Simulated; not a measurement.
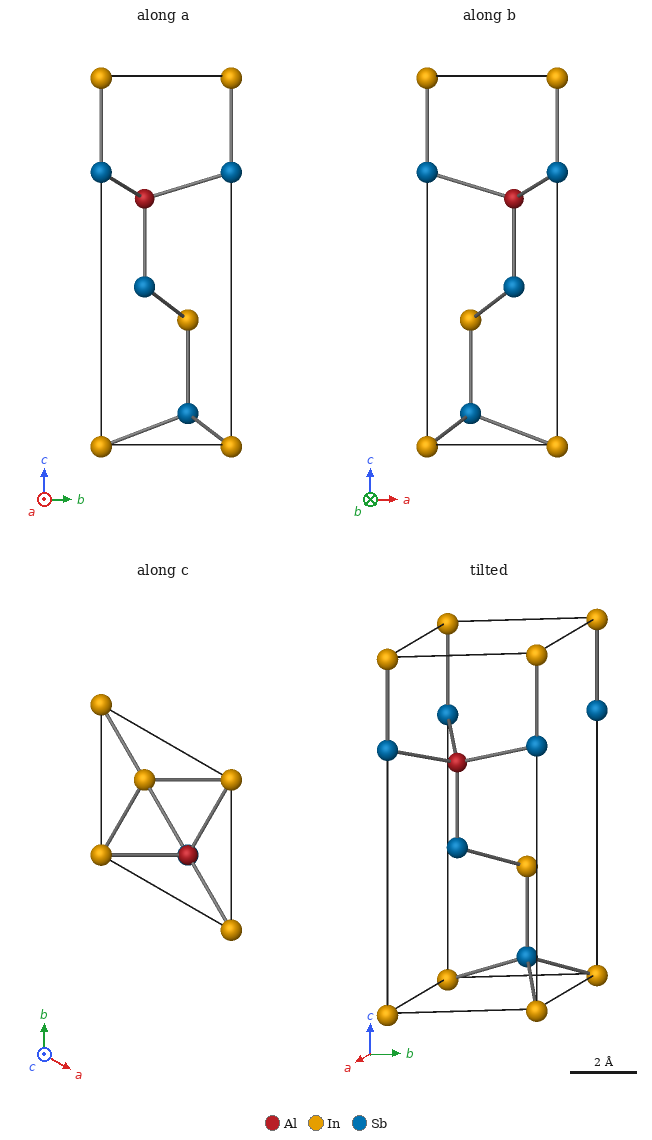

The crystal in a ball-and-stick representation, seen along the a axis, along the b axis, along the c axis and slightly off an axis. The conventional unit cell is outlined; an atom on or near a face, edge or corner is repeated at each equivalent position.

Lattice parameters: a = 4.5917 Å, b = 4.5917 Å, c = 11.2654 Å, α = 90.000°, β = 90.000°, γ = 120.000°.

**Record the structure as a CIF in P1 with every atom of the cell, with free fractional coordinates to two decimals.**

```cif
data_structure
_symmetry_space_group_name_H-M 'P 1'
_symmetry_Int_Tables_number 1
_cell_length_a 4.5917
_cell_length_b 4.5917
_cell_length_c 11.2654
_cell_angle_alpha 90.000
_cell_angle_beta 90.000
_cell_angle_gamma 120.000
_cell_volume 205.69
loop_
_atom_site_label
_atom_site_type_symbol
_atom_site_fract_x
_atom_site_fract_y
_atom_site_fract_z
_atom_site_occupancy
Al1 Al 0.6667 0.3333 0.67 1
In1 In 0.00 0.00 0.99 1
In2 In 0.3333 0.6667 0.34 1
Sb1 Sb 0.00 0.00 0.74 1
Sb2 Sb 0.6667 0.3333 0.43 1
Sb3 Sb 0.3333 0.6667 0.08 1
```

The cell started as a structure type filled with these elements by a generator (whether the compound takes this form wasn't checked). Earlier steps of the study, as a rule a relaxation of our own, may have changed the cell and positions, so they can lie some per cent off the listed ones. It was run through an electronic-structure code as a DFT input.

The PBE single point behind this (12 atoms in its input) needed 58 s of wall time on one thread of Arm Neoverse V2, with a peak memory of 0.9 GiB. Launch command: `dft run input.yaml --threads 1 --pin off --max-ram 2560MiB --backend cpu --events-out ev --progress --plain --runs-dir out`. The host was shared, and the program was a development build.
